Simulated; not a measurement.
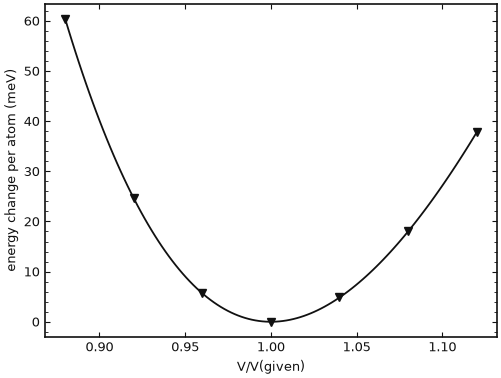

The plot gives the computed energy change per atom against V/V(given).

Computed with an electronic-structure code: plane-wave DFT, scalar-relativistic PAW made under PBE with cores redone for the functional, no dispersion; the given relaxed cell is scaled uniformly, energy at zero smearing counts from the unscaled cell, pressure at the given Fermi-Dirac smearing is positive in compression. Level: BLYP, no spin polarisation.

**For which of these solids was it computed?**
A. Ba, Fd-3m (No. 227), 161.3 Å³/atom
B. Pb, Pm-3m (No. 221), 37.4 Å³/atom
C. Cr, Im-3m (No. 229), 11.9 Å³/atom

B, Pb: energy change per atom from 0.00 meV to 60.40 meV, V0 37.42 Å³/atom, B0 28 GPa. The others give: Cr, energy change per atom from 0 meV to 157 meV, V0 11.93 Å³/atom, B0 235 GPa; Ba, energy change per atom from −1.03 meV to 18.02 meV, V0 167.5 Å³/atom, B0 1.41 GPa.

For Cr, limits of the calculation: held non-magnetic: a magnetic state may lie lower.

Timing: 21 timed runs behind this (BLYP equation of state) needed 1.5 to 5.1 s of wall time each (median 1.9 s), on 2 to 4 threads of Arm Neoverse V1 (where recorded). Some hosts were shared with other jobs. The program was a development build.
